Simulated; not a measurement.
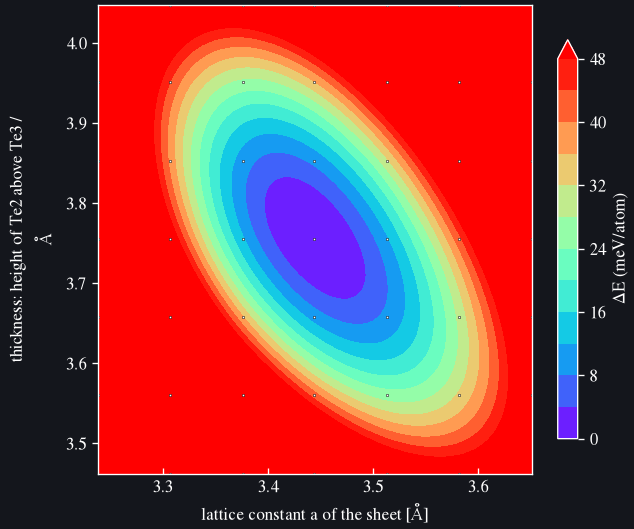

A two-dimensional sheet of Te₂Mo of the 1T type (3 atoms in the cell). The lattice constant and the thickness of a sheet are varied, nothing relaxed. The first coordinate is: lattice constant a of the sheet (both vectors scaled alike); the second: thickness: height of Te2 above Te3, all heights scaled alike. Grid: 7 × 7 points. Points are written as (first, second). Energies are in meV/atom, from the lowest grid point. The calculation used an electronic-structure code, DFT PBE+D3(BJ), scalar-relativistic, plane waves, PAW. Settings: cutoff 420 eV, k-mesh 15×15×1, gaussian smearing 0.1 eV, no spin polarisation.

The picture shows filled contours, dots at the grid points, one colour for all values above the top of the scale. Between grid points the surface is interpolated.

### Where is the minimum, and how stiff is the well along each coordinate?

The interpolated minimum is at the first coordinate ≈ 3.444 Å, the second coordinate ≈ 3.755 Å. The curvatures there are about 15 eV/Å² and 6.1 eV/Å², with a cross term of about 5.4 eV/Å² (per cell of 3 atoms). Round the minimum the valley is strongly tilted: raising the first coordinate shifts the best value of the second coordinate downwards (coupling k₁₂/√(k₁₁k₂₂) about 0.6).

PAW datasets: the set soft_1.

Time and hardware: the run behind this (3 atoms in its input) took 27 min (wall time) on one thread of Arm Neoverse N1. Launch command: `dft run input.yaml --threads 1 --pin off --max-ram 3072MiB --backend cpu --events-out ev --progress --plain --runs-dir out`. The host was shared, and the program was a development build.
